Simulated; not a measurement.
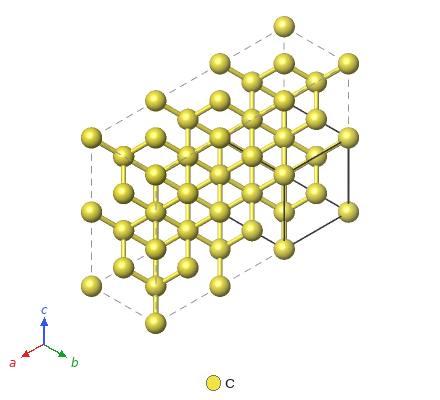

C (Fd-3m, No. 227): the geometry relaxed with DFT PBEsol, scalar-relativistic, plane waves, PAW; the starting structure was generated, so it need not be a known form of this composition.

```
CELL_PARAMETERS angstrom
3.55379 0.00000 0.00000
0.00000 3.55379 0.00000
0.00000 0.00000 3.55379
ATOMIC_POSITIONS crystal
C 0.50000 0.00000 0.50000
C 0.25000 0.75000 0.75000
C 0.50000 0.50000 0.00000
C 0.25000 0.25000 0.25000
C 0.00000 0.00000 0.00000
C 0.75000 0.75000 0.25000
C 0.00000 0.50000 0.50000
C 0.75000 0.25000 0.75000
```

> What will an iDPC-like image along [111] show? Simulated as the projected potential of neutral atoms (B = 0.3 Å²) blurred by a 0.78 Å probe, the thin-sample limit of integrated differential phase contrast. The speckle of an amorphous layer was added.

The columns repeat on a hexagonal net with a repeat of 1.45 Å (plane group p6mm). All columns are alike (C). The shortest distance between visible columns is 1.45 Å in projection. Along the beam the structure repeats every 6.16 Å (by the cell; the image doesn't show it).

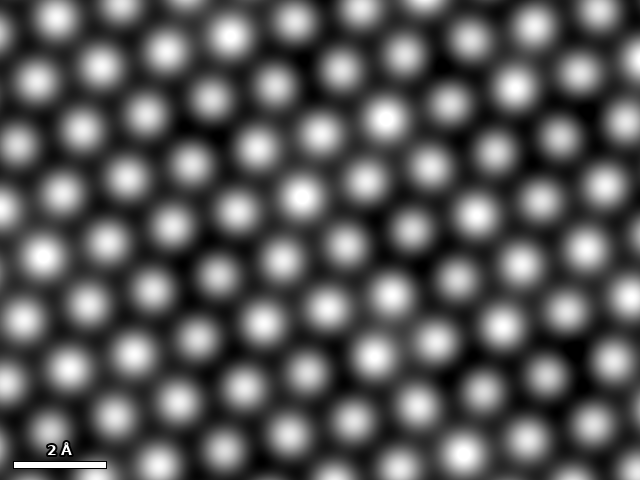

The simulated image.

Timing: a run of the PBEsol cell relaxation behind this (6 atoms in its input) took 9.3 s of wall time on one thread of Intel Xeon 6975P-C (Granite Rapids), with a peak memory of 0.47 GiB. Command: `dft run input.yaml --threads 1 --pin off --max-ram 2560MiB --backend cpu --events-out ev --progress --plain --runs-dir out`. The host was shared, and the program was a development build.
